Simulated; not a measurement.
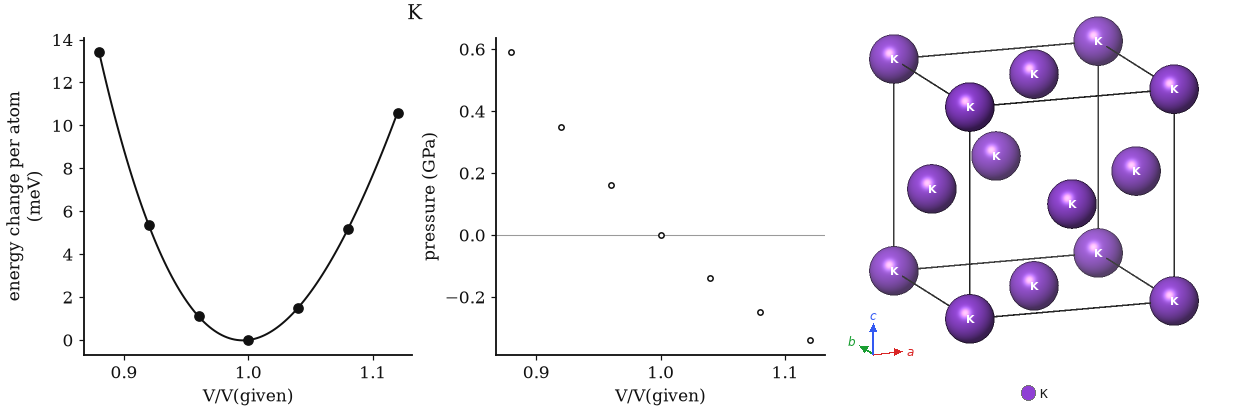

The picture above shows the energy change per atom and pressure against V/V(given) for K, space group Fm-3m (No. 225). The conventional cell is drawn beside the plot.

Cell as given: a = 4.655 Å, b = 4.655 Å, c = 4.655 Å, α = 60.00°, β = 60.00°, γ = 60.00°; 1 atom.

Method: plane-wave DFT, scalar-relativistic PAW made under PBE with cores redone for the functional, no dispersion; the given relaxed cell is scaled uniformly, energy at zero smearing counts from the unscaled cell, pressure at the given Fermi-Dirac smearing is positive in compression. Level: PBEsol, no spin polarisation.

- wave cutoff: 420 eV
- smearing width: 0.1 eV
- k mesh: 9×9×9

V(given) is 71.32 Å³/atom; the printed pressures vanish at a volume slightly off the minimum of the energy fit, as a finite basis (Pulay stress) and smearing make them.

Q: Give the fitted equation-of-state parameters.

A: A third-order Birch–Murnaghan fit gives V0 = 71.01 Å³/atom, B0 = 3.7 GPa and B′ = 3.7.

Q: Read off the course of the pressure.

A: It falls from 0.59 GPa at V/V(given) 0.88 to −0.34 GPa at 1.12, and changes sign near 1.00.

Time and hardware: 7 timed runs behind this (PBEsol equation of state) needed 0.71 to 1.1 s of wall time each (median 0.89 s), on 2 threads (processor not recorded). The program was a development build.
